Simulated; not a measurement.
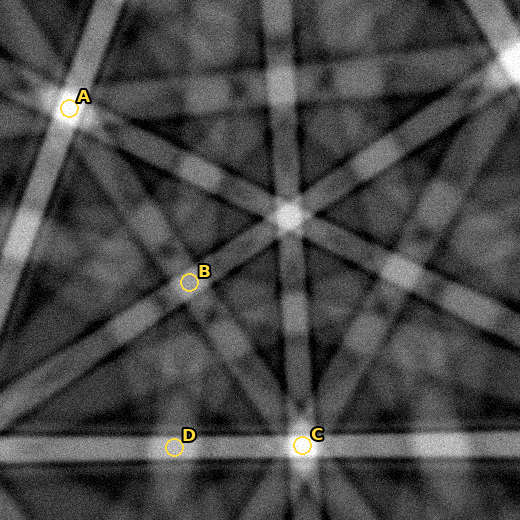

Simulated Kikuchi (electron backscatter) pattern at 10 kV: kinematic bands of width 2θ(Bragg) in gnomonic projection, seen from the camera side; the frame spans ±37° from its centre. Crystal: Mo, space group Pm-3m (No. 221), a = 2.604 Å. Structure: the input geometry of an electronic-structure calculation (not necessarily at equilibrium); the starting structure was generated, so it need not be a known form of this composition.

```csv
atom,site,symmetry,x,y,z
Mo,1a,m-3m,0.0000,0.0000,0.0000
```

Pole A is [110] and pole B is [121].

Question: Index the poles C and D.

Answer: C is [011], 60.0° from A and 30.0° from B. D is [021], 50.8° from A and 24.1° from B.

Question: Which band joins A and B, and how wide is it?

Answer: It comes from the planes common to both zones. The strongest order is 1 -1 1 with d = 1.503 Å, so the band is 2θ = 4.7° wide (λ = 0.1220 Å).

Run time: the calculation behind this took 4.2 s of wall time on one thread of Intel Xeon Platinum 8259CL (Skylake/Cascade Lake). The host was shared, and the program was a development build.
